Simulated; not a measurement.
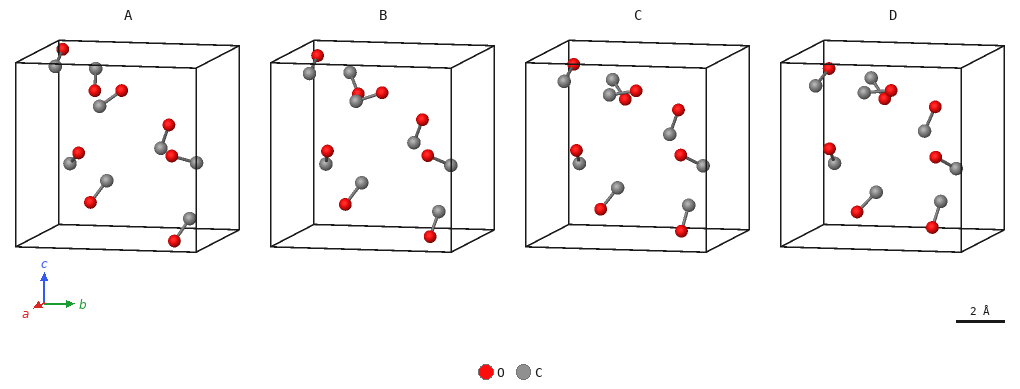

4 geometries from one relaxation of an amorphous cell of composition CO, in shuffled order. A ball-and-stick model of the cell of the calculation, seen slightly off an axis.

The cell holds 8 CO. The run prepares the start of a later molecular dynamics calculation, from a guessed geometry.

All numbers below come from DFT PBE-D3(BJ), scalar-relativistic, plane waves, PAW. Set-up: plane-wave cutoff 420 eV; k-point mesh 1 × 1 × 1; occupations fermi dirac; smearing width 0.05 eV; no spin polarisation; atoms relaxed in a fixed cell; force threshold 0.3 eV/Å; at most 15 steps.

**Put them in the order of the run, from the start to the converged end.**

D, C, B, A. They are steps 0, 2, 5, 12, at +71.3 meV per atom, +22.7 meV per atom, +4.4 meV per atom relative to the last. Over 9 accepted moves (12 points after the start) the energy falls by 71.3 meV per atom. Largest force component: 1.7 eV/Å at the start, 0.07 eV/Å at the end. The line search rejected the trial step at point 9 of the run, counted from 0. 2 steps only repeated the SCF at the same geometry. The forces were under the threshold at step 7 (counted from 0), but the run went on from there. The atom that moves furthest is an O atom (1.16 Å roughly along [−1 −3 1]). By element the largest moves are O 1.16 Å, C 1.04 Å. The cell doesn't change. Near-neighbour distances that change, for instance: C–O 1.150 → 1.135 Å. Cost: 22 s on 1 thread of Intel(R) Xeon(R) Platinum 8488C (Sapphire Rapids) (shared host), peak memory 0.49 GiB.

Limits of the set-up: the periodic images lie only 7.7 Å apart, so the values are limited by the cell's size.
